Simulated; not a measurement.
# CaO (Lime, Fm-3m): modes against biaxial strain in the (001) plane

Wanted: the shifts of the zone-centre modes of CaO (Lime, Fm-3m) with strain.

Program: an electronic-structure code. Level of theory: DFT LDA, scalar-relativistic, plane waves, PAW; PAW set soft_1. Results are calculated unless marked as measured.

## (1) The structure

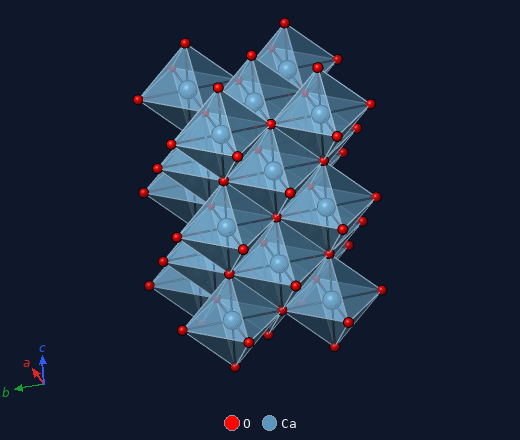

The cell as given, from a free direction (oxygen red, calcium blue). 1×1×2 cells are drawn. This picture shows the conventional cell, with its axes. Some periodic images of atoms are drawn too.

## (2) Relaxation

Harmonic phonons are second derivatives at a point where the forces vanish, and they are wanted at zero stress, so atoms and cell are relaxed first.

input.yaml

```yaml
crystal:
  lattice:
    - [0.0, 2.4065, 2.4065]
    - [2.4065, 0.0, 2.4065]
    - [2.4065, 2.4065, 0.0]
  atoms:
    - { symbol: O, position: [0.5, 0.5, 0.5] }
    - { symbol: Ca, position: [0.0, 0.0, 0.0] }
kpoints:
  mp_grid: { grid: [8, 8, 8] }
hamiltonian:
  xc: lda
  pseudopotentials: { kind: paw, paw: { folder: soft_1 }, xc_functional: pbe }
scf:
  occupations: { method: gaussian, width: 0.02 }
output:
  forces: true
  stress: true
  eigenvalues: true
relax:
  adjacent_minimum: "off"
  f_tol: 0.005
  max_steps: 80
  cell: { stress_tol: 0.05 }
```

Launch:

```bash
> dft run input.yaml --threads 4 --pin off --max-ram 10240MiB --backend cpu --events-out ev --progress --plain --runs-dir out
```

Numbers of over 12 decimals in the logs are rounded to 6 here.

Output:

```text
Engine: dft, x86_64-unknown-linux-gnu
Pseudopotentials: kind: paw
Pseudopotential: O, paw, valence charge 6, recommended cutoff 420 eV (normal), soft_1/O.paw
Pseudopotential: Ca, paw, valence charge 10, recommended cutoff 420 eV (normal), soft_1/Ca.paw
Functional definition: SPW92
  exchange = slater_x
  correlation = pw_c
Crystal: 2 atoms, lattice volume = 27.873 Å³
Basis set: ecut = 420 eV, 537 PW (Γ)
Bands: 12, of which v1, the nominal top of the filled ones, is band 8 counted from 1 (7 counted from 0)
Symmetry: 48 space group operations
Space group: Fm-3m (ITA 225), of the structure as read, at distance tolerance 3.0e-5 Å
k-points: 29 of 512
Non-local potential: O, projectors of the file, l = 0: 2, l = 1: 2, l = 2: 1
Non-local potential: Ca, projectors of the file, l = 0: 3, l = 1: 2, l = 2: 2
PAW form: soft (Blöchl's): semilocal exchange-correlation on the pseudo side does not see the compensation charge
PAW frozen core: O, regenerated for the run's functional, and the local potential with it (the file was generated under x = pbe(κ = 0.804, μ = 0.219515), c = pbe(β = 0.066725))
PAW frozen core: Ca, regenerated for the run's functional, and the local potential with it (the file was generated under x = pbe(κ = 0.804, μ = 0.219515), c = pbe(β = 0.066725))
PAW one-centre angular grid: O, 110 points (default); XC on 64 Gauss nodes
PAW one-centre angular grid: Ca, 110 points (default); XC on 64 Gauss nodes
Initial density: superposition of atomic densities (chi_scale 0.1, normalization cell, long waves kept (reshape's long-wave potential 0.00 eV rms))
Initial wavefunctions: pseudopotential atomic-orbital guess
Functional: x = slater, c = lda
SCF iter   1: F=—  HF=-2332.394860 eV  |F-HF|=—  |Δ(HF+E_count)|=         —  Δρ=1.15e-1  dr2=3.36e0  ethr=3.10e-3  ⟨swp⟩=7.2  Hψ=2448  notcnv=0
preconditioner: auto → none  [insulator: Δε(μ)=1.763 eV  Ē_g=17.369 eV  σ=0.020 eV  W_gap=1.00  n_scr=8 (ndim 8)  ℏωp=26.3 eV  f_vac=0.000  D(μ)=0.00/eV (n_scr^D=0)  ε∞_Penn≈3.3]
SCF iter   2: F=—  HF=-2331.595629 eV  |F-HF|=—  |Δ(HF+E_count)|=   7.99e-1  Δρ=2.03e-2  dr2=1.05e-1  ethr=3.10e-3  ⟨swp⟩=2.8  Hψ=962  notcnv=0
SCF iter   3: F=—  HF=-2331.597726 eV  |F-HF|=—  |Δ(HF+E_count)|=   2.10e-3  Δρ=9.25e-3  dr2=1.98e-2  ethr=6.59e-4  ⟨swp⟩=2.1  Hψ=466  notcnv=0
SCF iter   4: F=—  HF=-2331.603962 eV  |F-HF|=—  |Δ(HF+E_count)|=   6.24e-3  Δρ=7.47e-4  dr2=1.51e-4  ethr=1.24e-4  ⟨swp⟩=2.6  Hψ=551  notcnv=0
SCF iter   5: F=—  HF=-2331.603935 eV  |F-HF|=—  |Δ(HF+E_count)|=   2.72e-5  Δρ=1.42e-4  dr2=4.99e-6  ethr=9.42e-7  ⟨swp⟩=2.1  Hψ=666  notcnv=0
SCF iter   6: F=—  HF=-2331.603935 eV  |F-HF|=—  |Δ(HF+E_count)|=   6.08e-7  Δρ=3.46e-5  dr2=3.15e-7  ethr=3.12e-8  ⟨swp⟩=2.0  Hψ=435  notcnv=0
SCF iter   7: F=-2331.603935 eV  HF=-2331.603935 eV  |F-HF|=1.44e-8  |Δ(HF+E_count)|=   6.88e-8  Δρ=7.20e-6  dr2=1.57e-8  ethr=6.25e-10  ⟨swp⟩=4.8  Hψ=1470  notcnv=0
SCF 1 converged in 7 iterations: F = -2331.603935 eV  dr2 = 1.57e-8
  greatest PAW one-centre occupation: 0.996 electrons in one spin orbital (limit 2), on the Ca atom at site 1 (counted from 0), in its partial waves of l = 0
relax step   1: F+E_penalty+E_count = -2331.60393523 eV  Δ(F+E_penalty+E_count) = +0.000e0 eV  max|allowed force component| = 4.444e-29 eV/Å  Δτ_max = 0.0000 Å  P = -7.418 GPa  Ω = 27.873 Å³  (7 SCF iters, dr2 threshold 1.00e-7 eV, accepted)
Crystal: 2 atoms, lattice volume = 25.711 Å³
Basis set: ecut = 420 eV, 531 PW (Γ)
Initial density: handed on by an earlier stage of this run
Initial wavefunctions: those handed on with the density
iter 1 solved again at ethr=2.12e-5 eV; its pass at ethr=3.10e-3 eV (dr2=3.39e-3 eV) is discarded
SCF iter   1: F=—  HF=-2331.650133 eV  |F-HF|=—  |Δ(HF+E_count)|=         —  Δρ=4.23e-3  dr2=3.38e-3  ethr=2.12e-5  ⟨swp⟩=1.2  Hψ=2552  notcnv=0
preconditioner: auto → none  [insulator: Δε(μ)=3.435 eV  Ē_g=18.198 eV  σ=0.020 eV  W_gap=1.00  n_scr=8 (ndim 8)  ℏωp=27.4 eV  f_vac=0.000  D(μ)=0.00/eV (n_scr^D=0)  ε∞_Penn≈3.3]
SCF iter   2: F=—  HF=-2331.649264 eV  |F-HF|=—  |Δ(HF+E_count)|=   8.69e-4  Δρ=1.56e-3  dr2=5.34e-4  ethr=2.11e-5  ⟨swp⟩=2.9  Hψ=684  notcnv=0
SCF iter   3: F=—  HF=-2331.649317 eV  |F-HF|=—  |Δ(HF+E_count)|=   5.39e-5  Δρ=1.59e-3  dr2=4.87e-4  ethr=3.34e-6  ⟨swp⟩=2.7  Hψ=638  notcnv=0
SCF iter   4: F=—  HF=-2331.649233 eV  |F-HF|=—  |Δ(HF+E_count)|=   8.48e-5  Δρ=3.18e-4  dr2=1.31e-5  ethr=3.04e-6  ⟨swp⟩=2.0  Hψ=445  notcnv=0
SCF iter   5: F=—  HF=-2331.649236 eV  |F-HF|=—  |Δ(HF+E_count)|=   3.77e-6  Δρ=3.61e-5  dr2=1.25e-7  ethr=1.25e-9  ⟨swp⟩=3.0  Hψ=1382  notcnv=0
SCF iter   6: F=-2331.649236 eV  HF=-2331.649236 eV  |F-HF|=1.77e-10  |Δ(HF+E_count)|=   5.68e-8  Δρ=1.70e-6  dr2=3.43e-10  ethr=7.79e-10  ⟨swp⟩=2.4  Hψ=1101  notcnv=0
SCF 2 converged in 6 iterations: F = -2331.649236 eV  dr2 = 3.43e-10
relax step   2: F+E_penalty+E_count = -2331.64923646 eV  Δ(F+E_penalty+E_count) = -4.530e-2 eV  max|allowed force component| = 2.695e-30 eV/Å  Δτ_max = 0.0000 Å  P = +2.123 GPa  Ω = 25.711 Å³  energy of the carried Pulay correction = +5.052e-3 eV  (6 SCF iters, dr2 threshold 2.00e-7 eV, accepted)
Crystal: 2 atoms, lattice volume = 26.163 Å³
iter 1 solved again at ethr=1.43e-6 eV; its pass at ethr=3.10e-3 eV (dr2=2.29e-4 eV) is discarded
SCF iter   1: F=—  HF=-2331.650837 eV  |F-HF|=—  |Δ(HF+E_count)|=         —  Δρ=1.03e-3  dr2=2.01e-4  ethr=1.43e-6  ⟨swp⟩=1.7  Hψ=2494  notcnv=0
preconditioner: auto → none  [insulator: Δε(μ)=3.448 eV  Ē_g=18.123 eV  σ=0.020 eV  W_gap=1.00  n_scr=8 (ndim 8)  ℏωp=27.2 eV  f_vac=0.000  D(μ)=0.00/eV (n_scr^D=0)  ε∞_Penn≈3.2]
SCF iter   2: F=—  HF=-2331.650793 eV  |F-HF|=—  |Δ(HF+E_count)|=   4.44e-5  Δρ=4.22e-4  dr2=4.54e-5  ethr=1.26e-6  ⟨swp⟩=2.8  Hψ=636  notcnv=0
SCF iter   3: F=—  HF=-2331.650789 eV  |F-HF|=—  |Δ(HF+E_count)|=   3.19e-6  Δρ=4.00e-4  dr2=3.09e-5  ethr=2.84e-7  ⟨swp⟩=2.1  Hψ=458  notcnv=0
SCF iter   4: F=—  HF=-2331.650784 eV  |F-HF|=—  |Δ(HF+E_count)|=   4.98e-6  Δρ=7.62e-5  dr2=7.38e-7  ethr=1.93e-7  ⟨swp⟩=2.0  Hψ=435  notcnv=0
SCF iter   5: F=-2331.650785 eV  HF=-2331.650785 eV  |F-HF|=7.68e-10  |Δ(HF+E_count)|=   1.92e-7  Δρ=7.87e-6  dr2=5.32e-9  ethr=1.25e-9  ⟨swp⟩=5.0  Hψ=1614  notcnv=0
SCF 3 converged in 5 iterations: F = -2331.650785 eV  dr2 = 5.32e-9
relax step   3: F+E_penalty+E_count = -2331.65078455 eV  Δ(F+E_penalty+E_count) = -1.548e-3 eV  max|allowed force component| = 7.198e-30 eV/Å  Δτ_max = 0.0000 Å  P = -0.217 GPa  Ω = 26.163 Å³  energy of the carried Pulay correction = +3.964e-3 eV  (5 SCF iters, dr2 threshold 2.00e-7 eV, accepted)
[...]
relax step   4: F+E_penalty+E_count = -2331.65091616 eV  Δ(F+E_penalty+E_count) = -1.316e-4 eV  max|allowed force component| = 5.719e-30 eV/Å  Δτ_max = 0.0000 Å  P = -0.005 GPa  Ω = 26.120 Å³  energy of the carried Pulay correction = +4.066e-3 eV  (4 SCF iters, dr2 threshold 1.18e-7 eV, accepted)
[...]
relax step   5: F+E_penalty+E_count = -2331.64799576 eV  Δ(F+E_penalty+E_count) = +2.920e-3 eV  max|allowed force component| = 6.804e-30 eV/Å  Δτ_max = 0.0000 Å  P = -0.211 GPa  Ω = 26.120 Å³  stress off target by 2.11e-1 GPa  SCF on the basis re-selected at this cell (its energy is not comparable with the rows above)  (7 SCF iters)
[...]
relax step   6: F+E_penalty+E_count = -2331.64812393 eV  Δ(F+E_penalty+E_count) = -1.282e-4 eV  max|allowed force component| = 1.072e-29 eV/Å  Δτ_max = 0.0000 Å  P = +0.001 GPa  Ω = 26.078 Å³  energy of the carried Pulay correction = +1.005e-4 eV  (4 SCF iters, dr2 threshold 1.11e-7 eV, accepted)
iter 1 solved again at ethr=1.74e-6 eV; its pass at ethr=3.10e-3 eV (dr2=2.78e-4 eV) is discarded
SCF iter   1: F=—  HF=-2331.648078 eV  |F-HF|=—  |Δ(HF+E_count)|=         —  Δρ=8.52e-6  dr2=1.05e-8  ethr=1.74e-6  ⟨swp⟩=2.3  Hψ=3245  notcnv=0
eigensolver tolerance schedule: the retry pair's looser diagonalisation over-reported the residual by 26600.45 of it (diagonalisation noise at an unbounded share of the residual, at the tolerance the schedule requests for it); recorded, not acted on — ethr = c·dr2/N_el stays at c = 1.0e-1
SCF iter   2: F=—  HF=-2331.648079 eV  |F-HF|=—  |Δ(HF+E_count)|=   5.76e-7  Δρ=8.62e-6  dr2=1.68e-8  ethr=6.54e-11  ⟨swp⟩=3.0  Hψ=680  notcnv=0
SCF iter   3: F=—  HF=-2331.648079 eV  |F-HF|=—  |Δ(HF+E_count)|=   3.27e-9  Δρ=2.85e-6  dr2=9.15e-10  ethr=6.54e-11  ⟨swp⟩=2.0  Hψ=439  notcnv=0
SCF iter   4: F=—  HF=-2331.648079 eV  |F-HF|=—  |Δ(HF+E_count)|=  3.22e-10  Δρ=1.67e-6  dr2=6.28e-10  ethr=5.72e-12  ⟨swp⟩=2.0  Hψ=570  notcnv=0
SCF iter   5: F=—  HF=-2331.648079 eV  |F-HF|=—  |Δ(HF+E_count)|=  1.56e-10  Δρ=7.96e-7  dr2=1.43e-10  ethr=3.92e-12  ⟨swp⟩=1.9  Hψ=495  notcnv=0
SCF iter   6: F=-2331.648079 eV  HF=-2331.648079 eV  |F-HF|=4.55e-13  |Δ(HF+E_count)|=  4.18e-11  Δρ=7.00e-8  dr2=9.71e-13  ethr=1.00e-12  ⟨swp⟩=3.4  Hψ=1445  notcnv=0
SCF 7 converged in 6 iterations: F = -2331.648079 eV  dr2 = 9.71e-13
relax step   7: F+E_penalty+E_count = -2331.64807873 eV  Δ(F+E_penalty+E_count) = +4.520e-5 eV  max|allowed force component| = 7.067e-30 eV/Å  Δτ_max = 0.0000 Å  P = -0.003 GPa  Ω = 26.078 Å³  stress off target by 2.75e-3 GPa  SCF on the basis re-selected at this cell (its energy is not comparable with the rows above)  (6 SCF iters)
basis re-selected at this cell: Δ(F+E_penalty+E_count) = +4.520e-5 eV, ΔP = -0.004 GPa vs the last step (what re-selecting the basis moved, of the pressure what is left beyond the Pulay correction that the steps carried, after the strain that the cell walked since its last selection, with what the two solves' SCF thresholds leave and, on support functions, any second-order correction that the steps lacked; it is no m [...]
SCF converged after 6 iterations
Free energy (F): -2331.648079 eV
Harris-Foulkes:  -2331.648079 eV  (|F-HF|=4.55e-13)
Internal energy: -2331.648079 eV  (E = F + TS)
E sigma→0 (E₀):  -2331.648079 eV
Fermi energy:    9.732088 eV
--- Per-component energies (eV) ---
  E_band       = -91.442280
  E_kinetic    = 425.273868
  E_local      = -860.332087  (includes V_loc(G=0)·N_el)
  E_nonlocal   = 147.946586
  E_hartree    = 282.393565
  E_xc         = -198.969510
  E_vxc        = -251.549526  (∫ρ·V_xc dr)
  E_paw        = -974.639263  (= ΣΔE_a)
  E_vpaw       = -117.569034  (= ΣTr[D̂ρ^β])
  E_aug_tail   = 0.000787  (compensation charges beyond the density's cutoff)
  E_ewald      = -1153.702112
  E_core_change = 0.380088  (= ΣΔE_core)
  E_smearing   = -0.000000  (= −TS)
  E_closure    = -0.000000  (closes the sum)
  Σ components = -2331.648079   (vs F -2331.648079, Δ=0.00e0)
--- Forces (eV/Å), atoms counted from 1 ---
  atom   1  O      0.00000000    -0.00000000     0.00000000
  atom   2  Ca     0.00000000     0.00000000     0.00000000
  max |Σ_I F_I| component: 1.43e-29 eV/Å
--- Stress (GPa, compression-positive) ---
       -0.002748      -0.000000      -0.000000
       -0.000000      -0.002748      -0.000000
       -0.000000      -0.000000      -0.002748
  P = ⅓ Tr σ = -0.0027 GPa (-0.027 kbar)
--- Band table (eV; the first three rows and the last of 29) ---
  k-point 0: bands = [... 4 lower, -7.3202, 8.0078, 8.0078, 8.0078, 13.0990, 14.2775, 14.2775, 14.2775]
  k-point 1: bands = [... 4 lower, -7.0142, 7.4393, 7.7681, 7.7681, 13.7918, 14.2416, 14.5682, 14.5682]
  k-point 2: bands = [... 4 lower, -6.4388, 6.3622, 7.2602, 7.2602, 14.3292, 15.2787, 15.3343, 15.3343]
  k-point 28: bands = [... 4 lower, -6.5413, 6.5980, 6.9379, 6.9379, 14.3960, 14.3960, 16.8291, 17.9781]
--- Relaxed structure (5 steps of the walk, 5 accepted, 2 SCFs on fresh bases) ---
  F+E_penalty+E_count = -2331.64807873 eV   max|allowed force component| = 7.067e-30 eV/Å   (the final SCF, on the basis selected at the relaxed cell)
  cell:  # Å, volume = 26.0779 Å³
    - [0, 2.353681, 2.353681]
    - [2.353681, 0, 2.353681]
    - [2.353681, 2.353681, 0]
  atoms:
    - { symbol: O, position: [0.5, 0.5, 0.5] }
    - { symbol: Ca, position: [0, 0, 0] }
```

Run time: 4.9 s. Hardware: 4 threads of Intel Xeon at 2.50GHz (Skylake/Cascade Lake), shared host; peak memory 0.31 GiB; 12 s of CPU time.

Relaxation path:

| step | energy less that of the first step (eV) | largest force component (eV/Å) | pressure (GPa) | volume (Å³) |
| --- | --- | --- | --- | --- |
| 1 | 0.0000 | 0.0000 | -7.42 | 27.87 |
| 2 | -0.0453 | 0.0000 | 2.12 | 25.71 |
| 3 | -0.0468 | 0.0000 | -0.22 | 26.16 |
| 4 | -0.0470 | 0.0000 | -0.01 | 26.12 |
| 5* | -0.0441 | 0.0000 | -0.21 | 26.12 |
| 6 | -0.0442 | 0.0000 | 0.00 | 26.08 |
| 7* | -0.0441 | 0.0000 | 0.00 | 26.08 |

Relaxation steps marked * repeat the geometry before them on a plane-wave basis chosen anew for their cell, so energy and pressure can jump there.

Forces are held to the 48 operations that the run works with; a distortion that breaks them can't arise in this run.

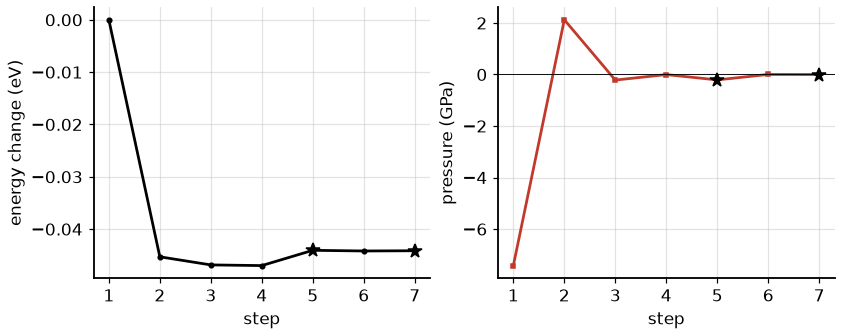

Energy and pressure along the relaxation. Stars mark steps on a basis chosen anew.

| conventional cell, symmetrised | before | after | change |
| --- | --- | --- | --- |
| a (Å) | 4.813 | 4.707 | -2.2 % |
| b (Å) | 4.813 | 4.707 | -2.2 % |
| c (Å) | 4.813 | 4.707 | -2.2 % |
| volume (Å³/atom) | 13.94 | 13.04 | -6.4 % |

The relaxed structure:

```
O Ca
1.0
     0.00000    2.35368    2.35368
     2.35368    0.00000    2.35368
     2.35368    2.35368    0.00000
O Ca
1 1
Direct
  0.50000 0.50000 0.50000
  0.00000 0.00000 0.00000
```

This step gave:

- pressure: -0.002748 GPa
- gap on the k-mesh: 3.449 eV
- volume per atom: 13.04 Å³

In this step the volume went from 13.94 to 13.04 Å³/atom.

## (3) Tight relaxation

Phonons need small forces and stress, so the relaxation is finished with tight tolerances on 8×8×8 k points.

input.yaml, the sections that differ from step 2:

```yaml
crystal:
  lattice:
    - [0.0, 2.3536805521, 2.3536805521]
    - [2.3536805521, 0.0, 2.3536805521]
    - [2.3536805521, 2.3536805521, 0.0]
  atoms:
    - { symbol: O, position: [0.5, 0.5, 0.5] }
    - { symbol: Ca, position: [0.0, 0.0, 0.0] }
scf:
  occupations: { method: fixed }
relax:
  adjacent_minimum: "off"
  f_tol: 0.001
  max_steps: 60
  cell: { stress_tol: 0.01 }
# kpoints, hamiltonian, output: as in step 2
```

Output:

```text
[...]
Crystal: 2 atoms, lattice volume = 26.078 Å³
Basis set: ecut = 420 eV, 531 PW (Γ)
Bands: 12, of which v1, the nominal top of the filled ones, is band 8 counted from 1 (7 counted from 0)
Symmetry: 48 space group operations
[...]
k-points: 29 of 512
[...]
k-point 28: bands = [... 4 lower, -6.5413, 6.5980, 6.9379, 6.9379, 14.3960, 14.3960, 16.8291, 17.9781]
--- Relaxed structure (1 steps of the walk, 1 accepted, 1 SCFs on fresh bases) ---
[...]
cell:  # Å, volume = 26.0779 Å³
    - [0.0, 2.3536805521, 2.3536805521]
    - [2.3536805521, 0.0, 2.3536805521]
    - [2.3536805521, 2.3536805521, 0.0]
  atoms:
    - { symbol: O, position: [0.5, 0.5, 0.5] }
    - { symbol: Ca, position: [0.0, 0.0, 0.0] }
[key lines of the parts left out:]
SCF converged after 6 iterations
Free energy (F): -2331.648079 eV
Fermi energy:    8.007814 eV
P = ⅓ Tr σ = -0.0028 GPa (-0.028 kbar)
```

It took 1.5 s on 4 threads; peak memory 0.3 GiB; 3.7 s of CPU time.

Little changed from the start: no atom moved by 0.005 Å and no cell edge by 0.1 %.

Numbers from this step:

- pressure: -0.002753 GPa

The forces vanish by symmetry and the pressure is -0.003 GPa, within the tolerances set. The cell now holds 13.04 Å³/atom.

(Continued in part 2 of 3.)

[Logs are printed without paths, hosts, clocks, repeated set-up lines and the standing remarks that a program may print on its own settings, such as how far it seeks lower states.]

[Hosts, paths, dates, database ids (printed as entryN), source tags and the programs' standing remarks are cut or masked in the printed files.]
